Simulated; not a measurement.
NiO

The calculation's input:

```
crystal:
  lattice:
    - [2.9130965603, 0.0, 0.0]
    - [-1.4565482802, 2.5228156249, 0.0]
    - [0.0, 0.0, 5.0552182658]
  atoms:
    - { symbol: Ni, position: [0.0, 0.0, 0.0], spin: 2.0 }
    - { symbol: Ni, position: [0.0, 0.0, 0.5], spin: -2.0 }
    - { symbol: O, position: [0.3333333333, 0.6666666667, 0.2499995579] }
    - { symbol: O, position: [0.6666666667, 0.3333333333, 0.7500004421] }
basis:
  ecutwfc: 500
  ecutrho_ratio: 4
kpoints:
  mp_grid: { grid: [12, 12, 8] }
hamiltonian:
  xc: r2scan
scf:
  occupations: { method: gaussian, width: 0.05 }
output:
  forces: true
  stress: true
  eigenvalues: true
  populations: true
  write_density: true
  write_potential: true
  elf: true
  volumetric_format: npy
magnetization:
  spin_polarized: true
```

Run with:

```sh
dft run input.yaml --threads 2 --pin off --max-ram 2662MiB --backend cpu --events-out ev --progress --plain --runs-dir out
```

Below, planes, directions and counts refer to the cell of the magnetic structure (a = 2.91 Å, b = 2.91 Å, c = 5.06 Å, α = 90.00°, β = 90.00°, γ = 120.00°).

Space group P6₃/mmc (the run itself found P-3m1); started from the NiAs prototype, which need not be the ambient phase; computed pressure about −4 GPa in this cell; spin-polarised.

The calculation used DFT r2SCAN, scalar-relativistic, plane waves, PAW.

In a PAW calculation such maps are meaningful between the atoms, not at the nuclei.

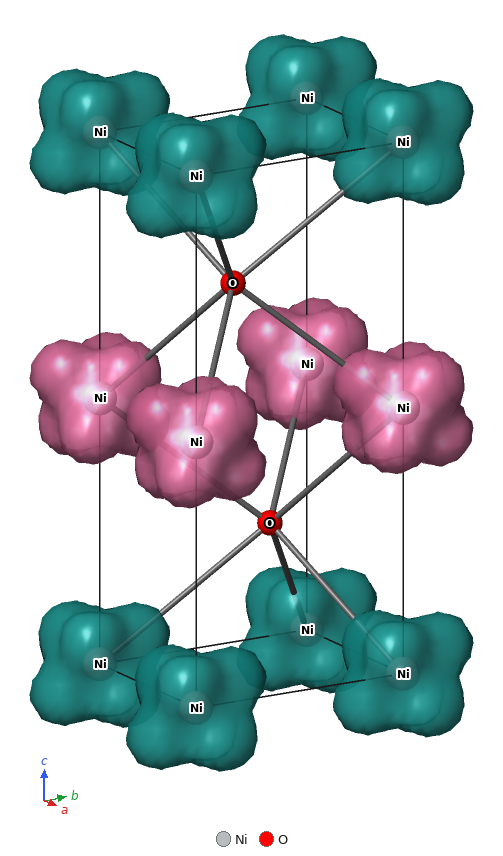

Figure 1. Isosurfaces of the magnetisation density (up minus down) at +0.4 (teal) and −0.4 e/Å³ (pink), seen slightly off an axis. Sticks mark near contacts.

### Describe the spin distribution.

The largest spin moments sit on Ni: +1.6 μB and −1.6 μB in one cell of 4 atoms: antiferromagnetic in this solution, which needn't be the ground state, with every nearest magnetic neighbour opposed. The cell of the calculation (4 atoms) carries 0.0 μB of net spin moment.

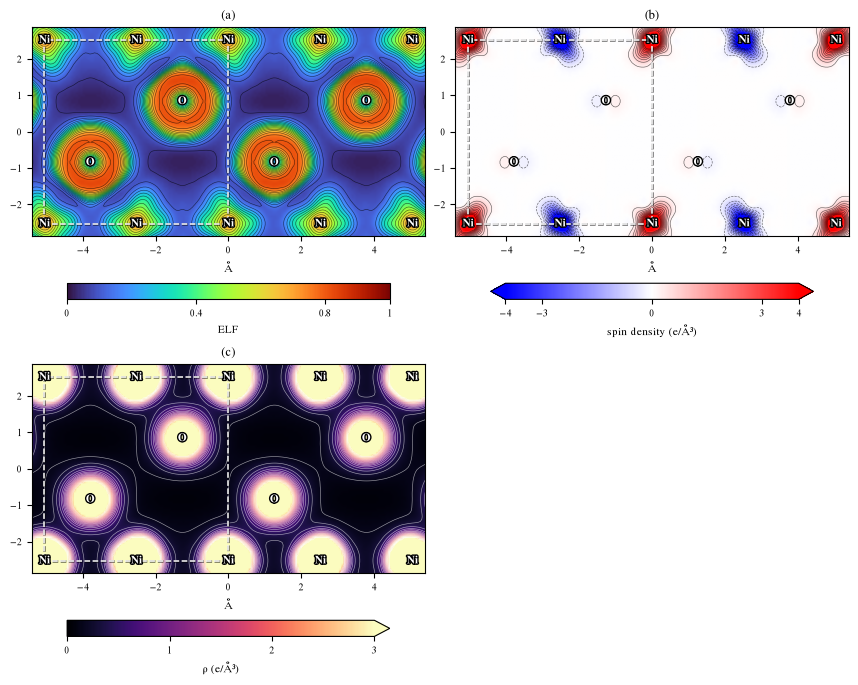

Figure 2. (a) electron localisation function; (b) spin density (up minus down); (c) valence pseudo-density on the (110) plane of the cell of the magnetic structure.

### Read the bonding off the picture.

The plane passes through Ni and O nuclei. Ni–O (2.10 Å): ρ at the midpoint is about 0.44 e/Å³; the ELF peaks at about 0.80 in the valence shell of O, 0.6 Å from its nucleus, and is about 0.15 at the midpoint (no localised pair shows between them). Between the atoms the lowest density in this plane is 0.06 e/Å³. The features right at Ni lie inside the PAW spheres, where the map follows smoothed inner orbitals and isn't to be read closely.

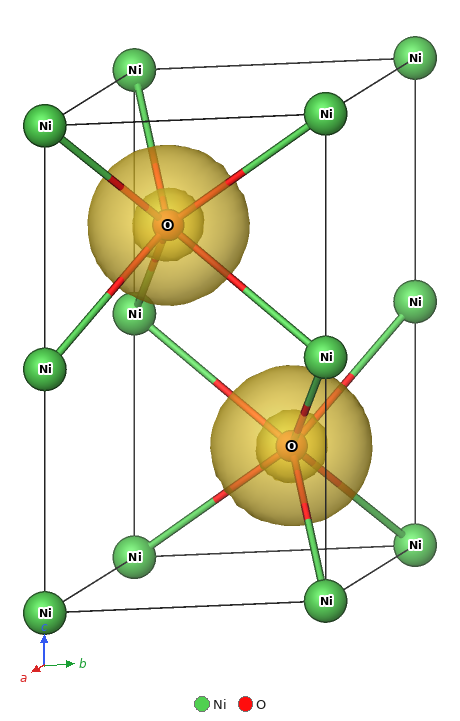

Figure 3. Isosurface of the ELF at 0.7 (yellow), seen slightly off an axis. Core shells and regions of very low density are left out. Sticks mark near contacts.

### Identify the bonds, lone pairs and shells in this picture.

At this value the surface marks out two regions wrapped around O (the valence shell of each), counted in one cell of 4 atoms. Regions shared between cells count once.

### Does the calculation give a band gap?

It is gapped, with a Kohn–Sham gap of 2.2 eV at the computed k-points (the band edges may lie off the mesh, which would make the gap smaller).

The r2SCAN single point behind this (4 atoms in its input) took 46 s of wall time on 2 threads of Arm Neoverse V1, with a peak memory of 0.66 GiB. The host was shared with other jobs. The program was a development build.
